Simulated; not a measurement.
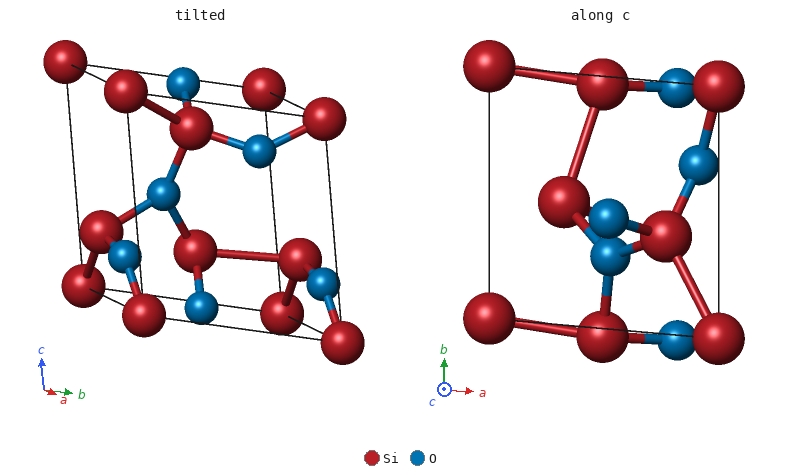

Shown here is a ball-and-stick view of the crystal, taken slightly off an axis and along the c axis. The wireframe shows the unit cell.

SiO, a = 4.64 Å, b = 4.97 Å, c = 5.23 Å, α = 99.50°, β = 105.53°, γ = 92.27°.

Computational set-up: DFT PBE, scalar-relativistic, plane waves, PAW, E_cut = 420 eV, a 6×6×6 mesh of k-points, Gaussian smearing of 0.02 eV, no spin polarisation.

**Does the calculation give a band gap?**

A semiconductor at this level, with a gap of 1.44 eV on the k-mesh (the true edges may lie between mesh points, so the gap can be somewhat smaller).

Provenance: a structure type filled with these elements by a generator (whether the compound takes this form wasn't checked). The final geometry of a relaxation with the program, DFT PBE, scalar-relativistic, plane waves, PAW is shown.

Time and hardware: the PBE cell relaxation behind this (8 atoms in its input) needed 53 s on one thread of Intel Xeon 6975P-C (Granite Rapids), with a peak memory of 0.57 GiB. The host was shared, and the program was a development build.
